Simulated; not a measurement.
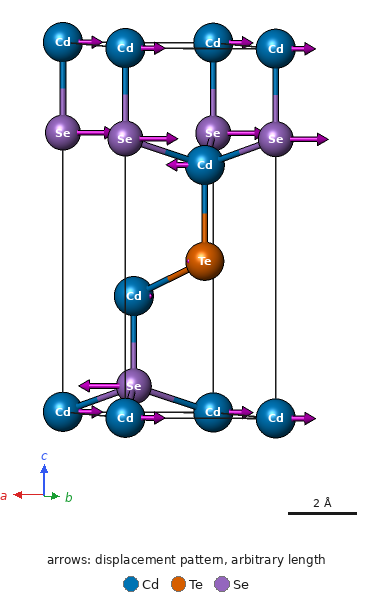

One vibrational mode of a crystal of Cd₃TeSe₂ (a generated structure) at the zone centre. Displacements are drawn as purple arrows; their common scale and sign are arbitrary. Style: ball-and-stick. Shown: the cell of the calculation, from a free direction.

The calculation used DFT PBE, scalar-relativistic, plane waves, PAW. Settings: plane-wave cutoff 420 eV; k-point mesh 12 × 12 × 4; occupations gaussian; smearing width 0.01 eV; no spin polarisation.

Frequencies are those without the non-analytic (LO–TO) term.

Give the symmetry, activity and frequency of this mode.

Answer. This is the E mode (doubly degenerate; one member of the set is drawn) at 18.5 meV, optical level 8 of 10, counted from below, infrared- and Raman-active by symmetry. The Se (1c) and Cd (1b) and Te sublattices move against the Se (1a) and Cd (1a) and Cd (1c) sublattices, along a; it stretches the Cd–Se bonds (2.72 Å); the kinetic energy is shared as Se 66 %, Cd 34 %.

Run time: a run of the PBE phonon calculation behind this took 31 min on 4 threads of Arm Neoverse V2, with a peak memory of 4.4 GiB. The host was shared, so the time is rough. The program was a development build.
